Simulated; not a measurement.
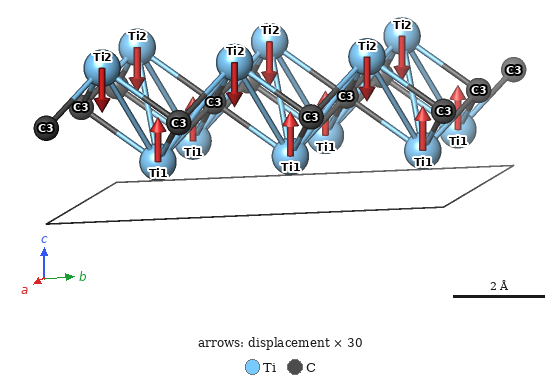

This is a relaxation of a free-standing layer of Ti2C (a generated structure, set up in P-3m1). The starting structure is drawn; red arrows show the displacements (the part carried along by the change of the cell is left out), 30 times their true length.

The picture is a ball-and-stick view of the 2 × 3 repeat of the cell, outlined in the plane, without the vacuum, seen slightly off an axis.

Computed with an electronic-structure code, DFT PBE, scalar-relativistic, plane waves, PAW.

The input:
```yaml
crystal:
  lattice:
    - [3.0400000014, 0.0, 0.0]
    - [-1.5200000007, 2.6327172288, 0.0]
    - [0.0, 0.0, 28.40000008]
  atoms:
    - { symbol: Ti, position: [0.3333333333, 0.6666666667, 0.2588028155], spin: 0.39 }
    - { symbol: Ti, position: [0.6666666667, 0.3333333333, 0.3397887321], spin: 0.39 }
    - { symbol: C, position: [0.0, 0.0, 0.2992957738] }
  periodic: [true, true, false]
basis:
  ecutwfc: 420
kpoints:
  mp_grid: { grid: [18, 18, 1] }
hamiltonian:
  xc: pbe
scf:
  occupations: { method: gaussian, width: 0.1 }
output:
  forces: true
  stress: true
  eigenvalues: true
  populations: true
magnetization:
  spin_polarized: true
relax:
  adjacent_minimum: "off"
  f_tol: 0.01
  max_steps: 80
  cell: { stress_2d_tol: 0.02 }
```

Run as
```bash
dft run input.yaml --threads 1 --pin off --max-ram 2048MiB --backend cpu --events-out ev --progress --plain --runs-dir out
```

Describe the change and its energy.

After 4 accepted moves (6 points after the start) the energy has fallen by 4.0 meV per atom. The largest force component goes from 0.18 to 0.00028 eV/Å. The SCF was repeated twice at an unchanged geometry on a basis and grid sized afresh for the cell, which shifted the energy by 0.3 meV per atom at most. The largest moves, 0.034 Å, are those of Ti1 and Ti2. Ti2 goes along the normal (−c). C stays in place. In the plane the drawn cell goes a 6.080 → 6.155 Å (+1.2 %), b 9.120 → 9.232 Å (+1.2 %). Some distances before and after: Ti1–Ti2 2.893 → 2.853 Å, Ti1–Ti1 3.040 → 3.077 Å. Bond angles that change, for instance: Ti2–Ti1–C3 94.1° → 96.4°.

Run time: the PBE cell relaxation behind this (3 atoms in its input) took 83 s of wall time on one thread of AMD EPYC 9R45 (Zen 5), with a peak memory of 0.7 GiB. The host was shared with other jobs. The program was a development build.
